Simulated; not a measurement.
# Run report: SrBr2, band-structure calculation

System: SrBr2 (I4/mmm, 3 atoms in the cell).
Method: DFT, r2SCAN, plane waves, PAW, no spin polarisation.

The structure was built on a prototype by a generator. The geometry comes from this level: r2SCAN (a point of a series of strains). It belongs to a series of runs on one base structure; here: uniaxial_z strain -0.5%.

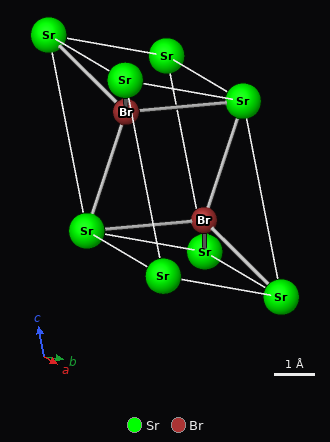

**Figure 1.** The structure (ball-and-stick view of the reduced cell, seen slightly off an axis).

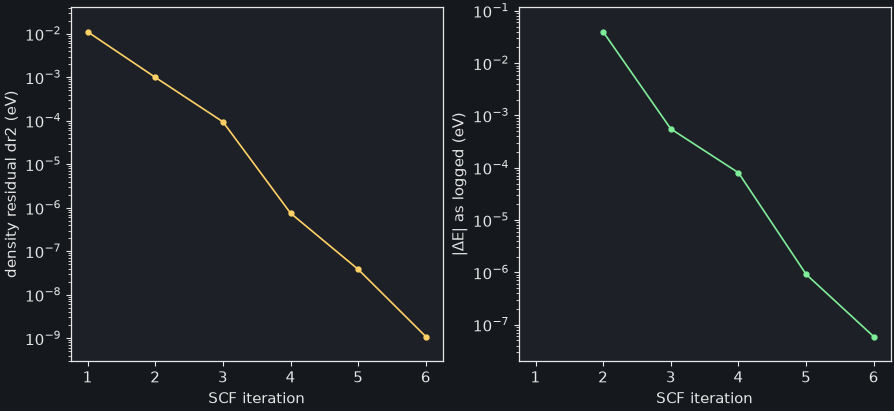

**Figure 2.** Convergence of the self-consistent field: density residual dr2 and size of the energy change against the SCF iteration. The residual falls at every step.

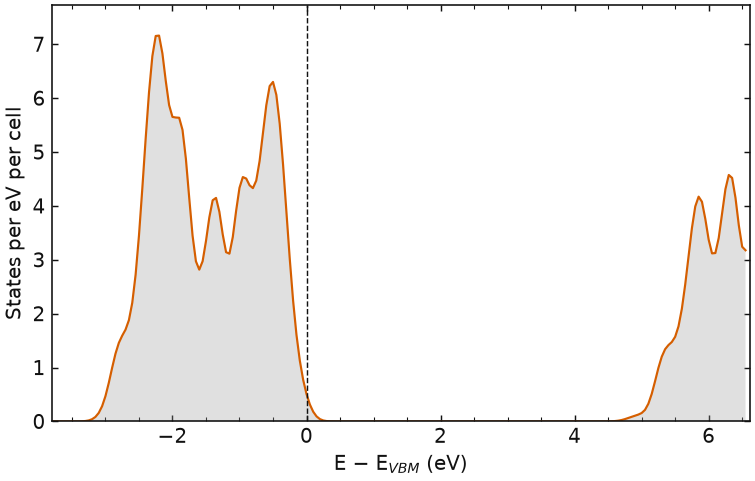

**Figure 3.** Density of states (the curve is built from the levels of the k mesh with Gaussians 0.3 eV wide, which also blur the band edges), with energies from the valence-band top. There is a gap of 4.84 eV on the k-point mesh. Small ripples come from the finite k-point mesh.

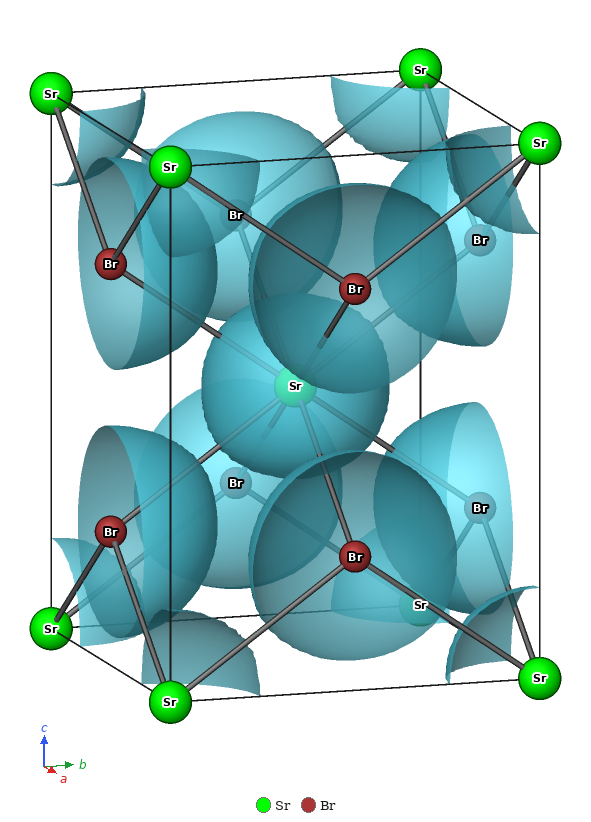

**Figure 4.** Isosurface of the valence pseudo-density at 0.15 e/Å³ (cyan), seen slightly off an axis. Sticks mark near contacts. The outline is the cell set on symmetry axes. At this value the density breaks into separate islands; it holds about 85 % of the electrons treated as valence (semicore included). It is pinched off along the Sr–Br (3.20 Å) contacts. On the grid the lowest density along these lines, outside the cores, is 0.11 e/Å³ (Sr–Br, 3.20 Å). In a PAW calculation such maps are meaningful between the atoms, not at the nuclei.

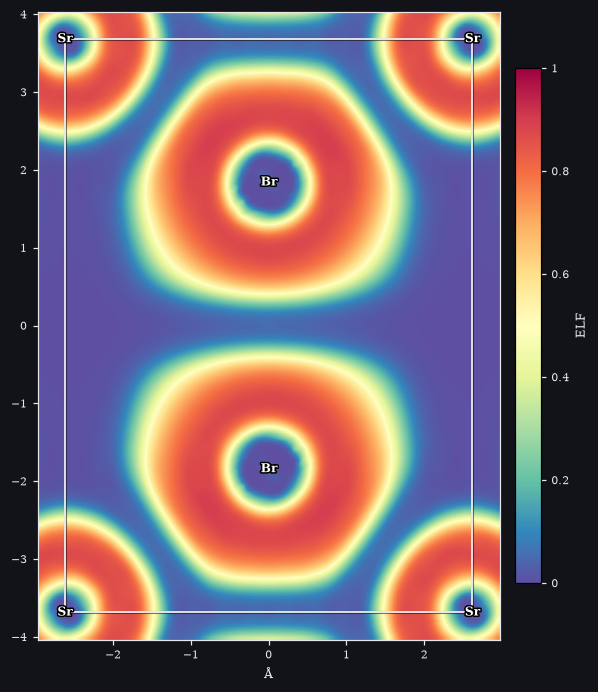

**Figure 5.** Electron localisation function on the (100) plane of the conventional cell. Atoms in the plane: Sr and Br. The strong features right at Sr lie inside the PAW spheres (semicore, d or f shells) and say nothing about bonding.

The input that produced these results follows, with the program's output.

## The input
```yaml
crystal:
  lattice:
    - [0.0, 3.7025655975, 3.6844230261]
    - [3.7025655975, 0.0, 3.6844230261]
    - [3.7025655975, 3.7025655975, 0.0]
  atoms:
    - { symbol: Sr, position: [0.0, 0.0, 0.0] }
    - { symbol: Br, position: [0.25, 0.25, 0.25] }
    - { symbol: Br, position: [0.75, 0.75, 0.75] }
kpoints:
  mp_grid: { grid: [6, 6, 6] }
  band_path:
    path:
      - [0.0, 0.0, 0.0]
      - [0.5, 0.0, 0.5]
      - [0.625, 0.25, 0.625]
      - [0.375, 0.375, 0.75]
      - [0.5, 0.5, 0.5]
      - [0.5, 0.25, 0.75]
      - [0.5, 0.5, 0.0]
    npoints: 1
hamiltonian:
  xc: r2scan
scf:
  occupations: { method: fixed }
  n_extra_bands: 4
output:
  forces: true
  stress: true
  eigenvalues: true
  write_density: true
  write_potential: true
  elf: true
  volumetric_format: npy
```

Launch command:
```bash
dft run input.yaml --threads 4 --pin off --max-ram 3686MiB --backend cpu --events-out ev --progress --plain --runs-dir out
```

## What the program printed
```
scf.n_extra_bands = 4 over 12 filled bands (N_el = 24.0): the run solves 16 bands
Engine: dft, x86_64-unknown-linux-gnu
Pseudopotentials: kind: paw
Pseudopotential: Sr, paw, valence charge 10, recommended cutoff 500 eV (meta_gga), Sr.paw
Pseudopotential: Br, paw, valence charge 7, recommended cutoff 500 eV (meta_gga), Br.paw
Functional definition: r2SCAN
  parameter k0 = 0.174
  parameter k1 = 0.065
  parameter a1 = 4.9479
  exchange = r2scan_x(k0 = k0, k1 = k1, a1 = a1)
  correlation = r2scan_c
Crystal: 3 atoms, lattice volume = 101.019 Å³
Basis set: ecut = 500 eV, 2637 PW (Γ), exchange–correlation on 160×160×160 points (64 copies of the dense FFT grid, shifted against one another)
Bands: 16, of which v1, the nominal top of the filled ones, is band 12 counted from 1 (11 counted from 0)
Symmetry: 16 space group operations
Space group: I4/mmm (ITA 139), of the structure as read, at distance tolerance 4.7e-5 Å
k-points: 30 of 216
Non-local potential: Sr, projectors of the file, l = 0: 3, l = 1: 2, l = 2: 2
Non-local potential: Br, projectors of the file, l = 0: 2, l = 1: 2, l = 2: 2
PAW form: soft (Blöchl's): semilocal exchange-correlation on the pseudo side does not see the compensation charge
PAW frozen core: Sr, regenerated for the run's functional (the file was generated under x = pbe(κ = 0.804, μ = 0.2195149727645171), c = pbe(β = 0.06672455060314922))
PAW frozen core: Br, regenerated for the run's functional (the file was generated under x = pbe(κ = 0.804, μ = 0.2195149727645171), c = pbe(β = 0.06672455060314922))
PAW one-centre angular grid: Sr, 302 points (default); XC on 160 Gauss nodes
PAW one-centre angular grid: Br, 302 points (default); XC on 160 Gauss nodes
Initial density: superposition of atomic densities (neutral atoms: chi_scale 0, normalization atom), corrected by the library's trained network
Initial wavefunctions: pseudopotential atomic-orbital guess
Functional: x = r2scan, c = r2scan; τ floored in thin density (d = 2e-4 eV/Å³)
SCF iter   1: F=—  HF=-9148.024664 eV  |F-HF|=—  |Δ(HF+E_count)|=         —  Δρ=2.47e-3  dr2=1.11e-2  dr2_τ=8.42e-3  ethr=1.77e-3  ⟨swp⟩=6.7  Hψ=2912  notcnv=0  defer=40
preconditioner: auto → none  [insulator: Δε(μ)=4.912 eV  Ē_g=14.261 eV  n_scr=14 (ndim 8)  ℏωp=17.3 eV  f_vac=0.078  ε∞_Penn≈2.5]
SCF iter   2: F=—  HF=-9148.064316 eV  |F-HF|=—  |Δ(HF+E_count)|=   3.97e-2  Δρ=1.22e-3  dr2=9.97e-4  dr2_τ=2.66e-4  ethr=4.61e-5  ⟨swp⟩=3.3  Hψ=1218  notcnv=0  defer=59
SCF iter   3: F=—  HF=-9148.064870 eV  |F-HF|=—  |Δ(HF+E_count)|=   5.54e-4  Δρ=4.28e-4  dr2=9.46e-5  dr2_τ=1.34e-5  ethr=4.16e-6  ⟨swp⟩=3.6  Hψ=946  notcnv=0  defer=60
SCF iter   4: F=—  HF=-9148.064951 eV  |F-HF|=—  |Δ(HF+E_count)|=   8.03e-5  Δρ=3.86e-5  dr2=7.50e-7  dr2_τ=2.67e-7  ethr=3.94e-7  ⟨swp⟩=2.3  Hψ=745  notcnv=0  defer=59
iter 5 did not close the SCF: its close was put off for the readings that it lacked (scf_convergence_deferred on its scf_iter line)
SCF iter   5: F=-9148.064952 eV  HF=-9148.064951 eV  |F-HF|=5.09e-8  |Δ(HF+E_count)|=   9.21e-7  Δρ=8.76e-6  dr2=3.83e-8  dr2_τ=3.62e-9  ethr=3.13e-9  ⟨swp⟩=2.3  Hψ=830  notcnv=0  defer=59
SCF iter   6: F=-9148.064952 eV  HF=-9148.064952 eV  |F-HF|=3.02e-10  |Δ(HF+E_count)|=   5.92e-8  Δρ=1.38e-6  dr2=1.09e-9  dr2_τ=3.22e-10  ethr=1.59e-10  ⟨swp⟩=13.4  Hψ=4889  notcnv=0
SCF 1 converged in 6 iterations: F = -9148.064952 eV  dr2 = 1.09e-9
  greatest PAW one-centre occupation: 0.988 electrons in one spin orbital (limit 2), on the Sr atom at site 0 (counted from 0), in its partial waves of l = 0
NSCF: frozen V_eff on 7 k-points
SCF converged after 6 iterations
Free energy (F): -9148.064952 eV
Harris-Foulkes:  -9148.064952 eV  (|F-HF|=3.02e-10)
Internal energy: -9148.064952 eV  (E = F + TS)
E sigma→0 (E₀):  -9148.064952 eV
Fermi energy:    2.998736 eV
--- Per-component energies (eV) ---
  E_band       = -167.041827
  E_kinetic    = 514.227968
  E_local      = -1175.192702  (includes V_loc(G=0)·N_el)
  E_nonlocal   = 341.159639
  E_hartree    = 301.726614
  E_xc         = -666.851235
  E_vxc        = -408.823517  (∫ρ·V_xc dr)
  E_paw        = -7255.913992  (= ΣΔE_a)
  E_vpaw       = -62.808744  (= ΣTr[D̂ρ^β])
  E_aug_tail   = -0.000001  (compensation charges beyond the density's cutoff)
  E_vtau       = 20.941916  (kinetic-family band-sum trace: ∫τ·v_τ [+ j·A + Jᵃ·Aᵃ] dr)
  E_ewald      = -1206.758820
  E_core_change = -0.462424  (= ΣΔE_core)
  E_smearing   = -0.000000  (= −TS)
  E_closure    = 0.000000  (closes the sum)
  Σ components = -9148.064952   (vs F -9148.064952, Δ=0.00e0)
--- Forces (eV/Å), atoms counted from 1 ---
  atom   1  Sr     0.00000000     0.00000000    -0.00000000
  atom   2  Br     0.00000000     0.00000000     0.00000000
  atom   3  Br    -0.00000000     0.00000000     0.00000000
  max |Σ_I F_I| component: 3.16e-30 eV/Å
--- Stress (GPa, compression-positive) ---
        0.073258       0.000000       0.000000
        0.000000       0.073258       0.000000
        0.000000       0.000000       0.316939
  P = ⅓ Tr σ = 0.1545 GPa (1.545 kbar)
--- Band table (eV; the first three rows and the last of 30) ---
  k-point 0: bands = ["-31.8788", "-13.2409", "-13.2395", "-13.2395", "-10.9896", "-10.1801", "0.6954", "0.7115", "0.7115", "2.5330", "2.5330", "2.5758", "7.8349", "8.6517", "8.6831", "10.9995"]
  k-point 1: bands = ["-31.8785", "-13.2801", "-13.2422", "-13.2414", "-10.8886", "-10.2356", "0.7993", "0.8084", "0.8697", "2.2089", "2.3673", "2.3936", "8.4590", "8.8637", "8.8894", "10.2222"]
  k-point 2: bands = ["-31.8778", "-13.3514", "-13.2459", "-13.2452", "-10.6945", "-10.3417", "1.0610", "1.0626", "1.1790", "1.6584", "1.9988", "2.0143", "9.1550", "9.1573", "9.3263", "10.4228"]
  k-point 29: bands = ["-31.8769", "-13.4157", "-13.2572", "-13.2572", "-10.4674", "-10.4426", "-0.0141", "0.8106", "0.8106", "2.5299", "2.5299", "2.9987", "7.9693", "9.6552", "9.9750", "10.5336"]
```

## File bands.tsv
```
# k_distance	band_0	band_1	band_2	band_3	band_4	band_5	band_6	band_7	band_8	band_9	band_10	band_11	band_12	band_13	band_14	band_15
# fermi_ev = 2.998736
# lock_threshold_ev = 1e-6
# [0, 0, 0] at k_distance = 0.000000
# [0.5, 0, 0.5] at k_distance = 0.848491
# [0.625, 0.25, 0.625] at k_distance = 1.149217
# [0.375, 0.375, 0.75] at k_distance = 1.669237
# [0.5, 0.5, 0.5] at k_distance = 2.190536
# [0.5, 0.25, 0.75] at k_distance = 2.791989
# [0.5, 0.5, 0] at k_distance = 4.067514
# levels_relative_to = fermi_ev
# free_energy_ev = -9148.064952
# largest_residual_norms_ev = 6.970e-4 1.756e-3 1.609e-3 1.893e-3 1.831e-3 1.773e-3 1.516e-3 2.315e-3 2.505e-3 2.233e-3 1.622e-3 1.118e-3 2.788e-3 2.147e-3 2.054e-3 2.649e-3
0.000000	-34.877558	-16.239611	-16.238228	-16.238228	-13.988346	-13.178859	-2.303319	-2.287203	-2.287203	-0.465711	-0.465711	-0.422985	4.836146	5.652984	5.684362	8.000776
0.848491	-34.875706	-16.414784	-16.257251	-16.255382	-13.455754	-13.449069	-3.007874	-2.196892	-2.176596	-0.479546	-0.432788	-0.032952	4.972462	6.622916	6.978227	7.503783
1.149217	-34.875742	-16.372188	-16.299669	-16.253111	-13.465471	-13.446812	-2.817071	-2.184087	-2.005320	-0.801737	-0.652303	-0.156154	5.482932	6.669006	6.758191	7.082991
1.669237	-34.875729	-16.372377	-16.299256	-16.252690	-13.473834	-13.439809	-2.824170	-2.187728	-2.008974	-0.807823	-0.660618	-0.121011	5.474655	6.698474	6.758743	7.082701
2.190536	-34.876159	-16.382068	-16.246472	-16.245775	-13.602734	-13.387650	-1.715461	-1.710155	-1.700861	-1.538952	-1.273087	-1.268073	6.212785	6.221313	7.018294	7.356131
2.791989	-34.875694	-16.337214	-16.336752	-16.255774	-13.457272	-13.448273	-2.737604	-2.528711	-1.429297	-1.417982	-0.352305	-0.132446	5.801807	6.383767	6.757356	6.772964
4.067514	-34.875684	-16.414456	-16.255913	-16.255913	-13.466120	-13.441358	-3.012831	-2.188111	-2.188111	-0.468824	-0.468824	0.000000	4.970535	6.656469	6.976264	7.534850
```

## File rho_z.tsv
```
# z_ang	rho[e/angstrom^3]
# format = dft-planar-average/11
# lattice	0.000000000	3.702565598	3.684423026
# lattice	3.702565598	0.000000000	3.684423026
# lattice	3.702565598	3.702565598	0.000000000
# sites	3
# site	38	0.000000000	0.000000000	0.000000000
# site	35	1.851282799	1.851282799	1.842211513
# site	35	5.553848396	5.553848396	5.526634539
0.000000	3.642609e-1
0.130905	3.662347e-1
0.261811	3.696836e-1
0.392716	3.688909e-1
0.523622	3.586848e-1
0.654527	3.376037e-1
0.785433	3.085660e-1
0.916338	2.770917e-1
1.047244	2.485395e-1
1.178149	2.260806e-1
1.309055	2.103156e-1
1.439960	2.000921e-1
1.570866	1.933357e-1
1.701771	1.873755e-1
1.832676	1.793786e-1
1.963582	1.674560e-1
2.094487	1.518331e-1
2.225393	1.349124e-1
2.356298	1.200397e-1
2.487204	1.100425e-1
2.618109	1.065458e-1
2.749015	1.100425e-1
2.879920	1.200397e-1
3.010826	1.349124e-1
3.141731	1.518331e-1
3.272637	1.674560e-1
3.403542	1.793786e-1
3.534447	1.873755e-1
3.665353	1.933357e-1
3.796258	2.000921e-1
3.927164	2.103156e-1
4.058069	2.260806e-1
4.188975	2.485395e-1
4.319880	2.770917e-1
4.450786	3.085660e-1
4.581691	3.376037e-1
4.712597	3.586848e-1
4.843502	3.688909e-1
4.974408	3.696836e-1
5.105313	3.662347e-1
```

## File v_z.tsv
```
# z_ang	v_es[eV]	v_tot[eV]
# format = dft-planar-average/11
# xc	r2scan
# density_cutoff_ev	2000
# datasets	Sr=:simpson_from_first_knot:soft:shift=0	Br=:simpson_from_first_knot:soft:shift=0
# lattice	0.000000000	3.702565598	3.684423026
# lattice	3.702565598	0.000000000	3.684423026
# lattice	3.702565598	3.702565598	0.000000000
# sites	3
# site	38	0.000000000	0.000000000	0.000000000
# site	35	1.851282799	1.851282799	1.842211513
# site	35	5.553848396	5.553848396	5.526634539
0.000000	-3.583329e0	-1.391885e1
0.130905	-3.377781e0	-1.371116e1
0.261811	-2.877794e0	-1.315698e1
0.392716	-2.279846e0	-1.243654e1
0.523622	-1.712468e0	-1.171399e1
0.654527	-1.232423e0	-1.106433e1
0.785433	-8.593636e-1	-1.054398e1
0.916338	-5.914484e-1	-1.016808e1
1.047244	-3.869100e-1	-9.876955e0
1.178149	-1.581460e-1	-9.485933e0
1.309055	1.938064e-1	-8.859902e0
1.439960	7.274744e-1	-8.086345e0
1.570866	1.450703e0	-7.137567e0
1.701771	2.358810e0	-5.889526e0
1.832676	3.439771e0	-4.404788e0
1.963582	4.637452e0	-2.797950e0
2.094487	5.835946e0	-1.295579e0
2.225393	6.871087e0	-1.385561e-1
2.356298	7.597221e0	6.699112e-1
2.487204	7.968343e0	1.115960e0
2.618109	8.066425e0	1.231467e0
2.749015	7.968343e0	1.115960e0
2.879920	7.597221e0	6.699112e-1
3.010826	6.871087e0	-1.385561e-1
3.141731	5.835946e0	-1.295579e0
3.272637	4.637452e0	-2.797950e0
3.403542	3.439771e0	-4.404788e0
3.534447	2.358810e0	-5.889526e0
3.665353	1.450703e0	-7.137567e0
3.796258	7.274744e-1	-8.086345e0
3.927164	1.938064e-1	-8.859902e0
4.058069	-1.581460e-1	-9.485933e0
4.188975	-3.869100e-1	-9.876955e0
4.319880	-5.914484e-1	-1.016808e1
4.450786	-8.593636e-1	-1.054398e1
4.581691	-1.232423e0	-1.106433e1
4.712597	-1.712468e0	-1.171399e1
4.843502	-2.279846e0	-1.243654e1
4.974408	-2.877794e0	-1.315698e1
5.105313	-3.377781e0	-1.371116e1
```

## Key numbers

- outcome: converged
- space group (tolerance 0.01 Å): I4/mmm (139)
- electrons treated: 24
- free energy: −9148.0650 eV
- Fermi energy: 2.999 eV
- gap on the k-point mesh: 4.84 eV
- pressure: 0.15 GPa
- largest force (length of the vector): under 0.001 eV/Å
- hardware: 4 threads of an x86-64 CPU, shared host
- wall time: 5.8 s (CPU time 19 s)
- peak memory: 0.69 GiB
